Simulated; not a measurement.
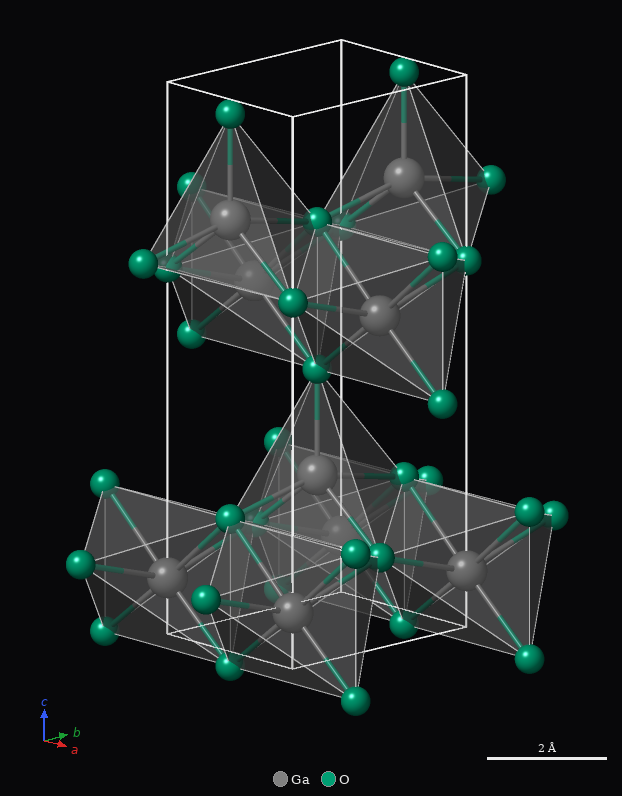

Crystal structure, polyhedral style, seen from a general direction. Atoms at the boundary of the conventional unit cell (the box) are drawn once for each face, edge or corner they touch. Some neighbours outside the box are added.

Ga2O3, space group Amm2 (No. 38), a = 3.12 Å, b = 4.02 Å, c = 9.68 Å, α = 90.00°, β = 90.00°, γ = 90.00°.

Level of theory and settings: unnamed code, DFT PBE, scalar-relativistic, plane waves, PAW, an energy cutoff of 420 eV, k-points about 0.21 Å⁻¹ apart, Gaussian smearing of 0.02 eV, no spin polarisation.

Question: Classify it as metallic or gapped, with the value.

Answer: A semiconductor at this level, with a gap of 1.96 eV on the k-mesh (the true edges may lie between mesh points, so the gap can be somewhat smaller).

Provenance: a structure type filled with these elements by a generator (whether the compound takes this form wasn't checked). It was relaxed at fixed volume with DFT PBE, scalar-relativistic, plane waves, PAW.

Run time: the PBE fixed-volume relaxation behind this (5 atoms in its input) needed 71 s of wall time on one thread of Intel Xeon 6975P-C (Granite Rapids), with a peak memory of 0.51 GiB. The host was shared, and the program was a development build.
